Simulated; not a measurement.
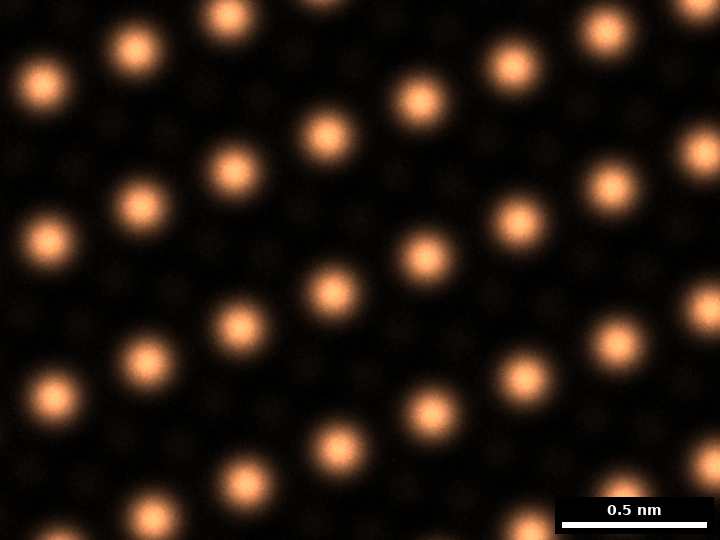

Z-contrast image of a crystal. The image is simulated as a sum over atoms of Z^1.6, blurred by a 1.28 Å probe (no channelling). The probe carries 25 % of its weight in a tail 2.5 times as wide. Shot noise was added.

> What two-dimensional lattice does the image show, and how large is its cell?

The pattern repeats on a centred rectangular net of 3.5 × 10.3 Å.

> What is the plane group of the image?

c2mm: perpendicular mirror lines on a centred net, with further twofold points between them.

The crystal is ThSi₂ (I4/mmm, No. 139) seen along [100]. Atomic positions: the end point of a relaxation at fixed volume with DFT PBE, scalar-relativistic, plane waves, PAW; the starting structure was generated, so it need not be a known form of this composition.

The PBE fixed-volume relaxation behind this (3 atoms in its input) took 58 s on 2 threads (processor not recorded). The program was a development build.
